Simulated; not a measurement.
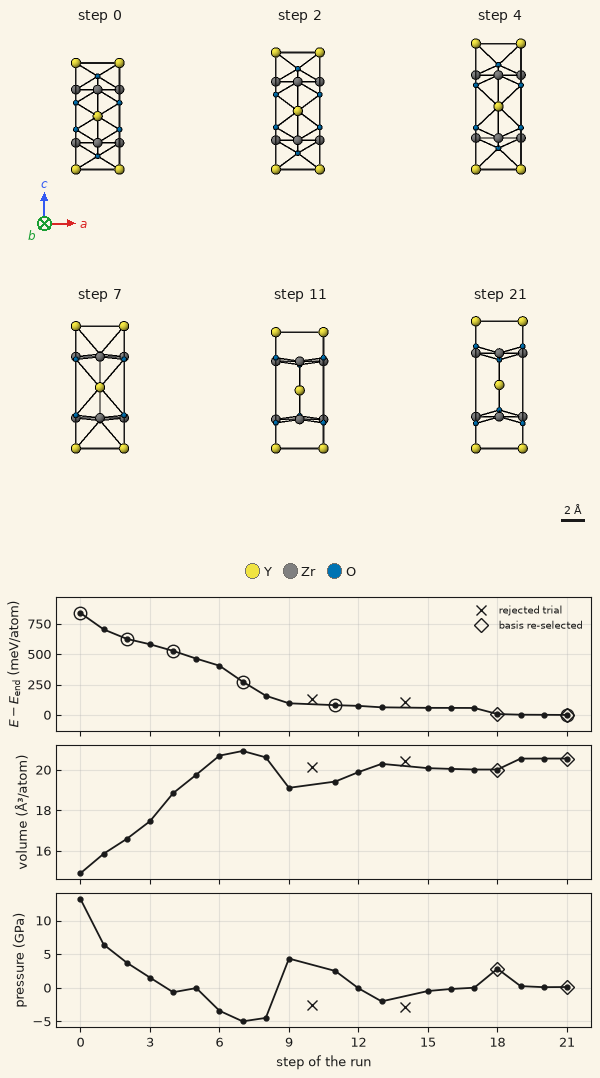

Frames of a relaxation of a crystal of YZr2O2 (a generated structure, set up in I4/mmm) (coarse preliminary run), marked on the history of the run. A ball-and-stick model of the conventional cell (2 times the calculation's cell), seen along the b axis. Lengths and directions refer to the drawn axes.

Method: DFT PBE, scalar-relativistic, plane waves, PAW.

Input file:
```yaml
crystal:
  lattice:
    - [-1.9672039, 1.9672039, 4.81114894]
    - [1.9672039, -1.9672039, 4.81114894]
    - [1.9672039, 1.9672039, -4.81114894]
  atoms:
    - { symbol: "Y", position: [0.0, 0.0, 0.0] }
    - { symbol: Zr, position: [0.75, 0.25, 0.5] }
    - { symbol: Zr, position: [0.25, 0.75, 0.5] }
    - { symbol: O, position: [0.375, 0.375, 0.0] }
    - { symbol: O, position: [0.625, 0.625, 0.0] }
basis:
  ecutwfc: 420
kpoints:
  mp_grid: { grid: [6, 6, 6] }
hamiltonian:
  xc: pbe
scf:
  occupations: { method: gaussian, width: 0.1 }
  lower_state_search: "off"
output:
  forces: true
  stress: true
  eigenvalues: true
relax:
  adjacent_minimum: "off"
  f_tol: 0.04
  max_steps: 70
  cell: { stress_tol: 0.4 }
```

Launched with:
```bash
dft run input.yaml --threads 1 --pin off --max-ram 2560MiB --backend cpu --events-out ev --progress --plain --runs-dir out
```

> Describe the path.

The largest moves relative to the cell, 2.04 Å, are those of O4 and O5. O4 goes along −c. Zr and Y stay in place. The volume changes by +38.0 %, with a = b 3.934 → 4.230 Å (+7.5 %), c 9.622 → 11.488 Å (+19.4 %). Among the contacts that change: Y1–O4 3.031 → 4.587 Å, Y1–O4 (another image) 3.608 → 2.267 Å, Y1–Zr2 3.108 → 3.567 Å, Zr2–Zr3 2.782 → 2.991 Å. Near contacts open: Y1–O4 (3.03 → 4.59 Å), Y1–O5 (3.03 → 4.59 Å). Among the angles between lasting bonds that change: Zr2–O4–Zr2 117.1° → 148.1°, Zr2–O4–Zr3 74.2° → 85.7°. The space group stays I4/mmm (No. 139). Over 17 accepted moves (21 points after the start) the energy falls by 839 meV per atom. The largest force component goes from 1.3 to 0.0043 eV/Å. The pressure goes from 13.20 to 0.12 GPa. The line search rejected the trial steps at points 10, 14 of the run, counted from 0. At 2 points the geometry stayed and the basis and grid were re-selected for the new cell (energy shift of 50.1 meV per atom at most each time). Cost: 2.6 min on 1 thread of Intel(R) Xeon(R) Processor @ 2.70GHz, with other jobs on the host, peak memory 0.49 GiB. Energy changes below include the shifts from bases selected anew. From step 0 to 2: O atoms move most (0.16 Å), volume +11.4 %, energy −213 meV per atom. From step 2 to 4: O atoms move most (0.33 Å), volume +13.6 %, energy −98.9 meV per atom. From step 4 to 7: O atoms move most (0.66 Å), volume +11.1 %, energy −253 meV per atom. From step 7 to 11: O atoms move most (0.53 Å), volume −7.2 %, energy −194 meV per atom. From step 11 to 21: O atoms move most (0.26 Å), volume +5.8 %, energy −80.5 meV per atom.

```csv
step,"E − E(0), meV/atom","largest force component, eV/Å","pressure, GPa","volume, Å³/atom",note
0,0.00,1.2564,13.20,14.895,
1,-134.62,0.8026,6.43,15.857,
2,-212.70,0.4652,3.74,16.592,
3,-257.06,0.3563,1.52,17.463,
4,-311.64,0.8703,-0.66,18.847,
5,-375.25,0.3358,-0.04,19.760,
6,-433.44,1.0989,-3.41,20.699,
7,-564.23,1.3154,-4.99,20.930,
8,-680.49,0.8775,-4.48,20.614,
9,-742.83,0.4369,4.35,19.110,
10,-705.16,0.9522,-2.50,20.152,rejected
11,-758.25,0.0396,2.51,19.420,
12,-764.00,0.1984,-0.07,19.886,
13,-775.98,0.1272,-2.02,20.294,
14,-735.13,1.5318,-2.79,20.444,rejected
15,-780.38,0.0976,-0.48,20.081,
16,-780.73,0.0937,-0.17,20.045,
17,-781.17,0.0034,0.01,20.014,
18,-831.22,0.0017,2.84,20.014,"same geometry, new basis"
19,-836.66,0.2162,0.25,20.553,
20,-837.62,0.0044,0.10,20.555,
21,-838.72,0.0043,0.12,20.555,"same geometry, new basis"
```
